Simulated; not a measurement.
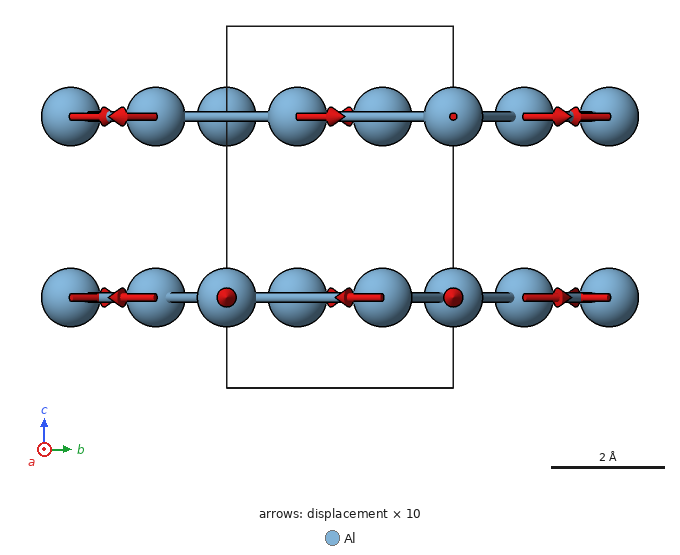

A relaxation of solid Al (built on the random type) (coarse preliminary run). The starting structure is drawn; red arrows show the displacements (the part carried along by the change of the cell is left out), 10 times their true length.

The picture is a ball-and-stick view of the cell of the calculation, seen along the a axis.

Case: random cell with space group P6_3/mcm (No. 193).

These are results of DFT PBE, scalar-relativistic, plane waves, PAW, not measurements. (plane-wave cutoff 420 eV; k-point mesh 6 × 6 × 4; occupations gaussian; smearing width 0.1 eV; no spin polarisation; cell and atoms relaxed; force threshold 0.04 eV/Å; at most 70 steps)

**What did the optimiser do to the structure, and how much energy did it gain?**

Over 7 accepted moves (9 points after the start) the energy falls by 2.021 eV per cell of the calculation. The largest force component goes from 1.3 to 0.0001 eV/Å. The pressure goes from 0.40 to 0.22 GPa. The line search rejected the trial step at point 6 of the run, counted from 0. The SCF was repeated once at an unchanged geometry on a basis and grid sized afresh for the cell, which shifted the energy by 0.4 meV per cell of the calculation at most. The largest moves relative to the cell, 0.100 Å, are those of Al atoms. The volume changes by −17.6 %, with a = b 4.667 → 4.810 Å (+3.1 %), c 6.452 → 5.003 Å (−22.5 %). Near-neighbour distances that change, for instance: Al–Al 2.526 → 2.777 Å, Al–Al 2.782 → 2.777 Å. Among the angles between lasting bonds that change: Al–Al–Al 114.0° → 120.0°, Al–Al–Al 174.0° → 180.0°, Al–Al–Al 63.0° → 60.0°. The space group (tolerance 0.01 Å) goes from P6_3/mcm (No. 193) to P6_3/mmc (No. 194). The run took about 14 core-seconds on a shared host.
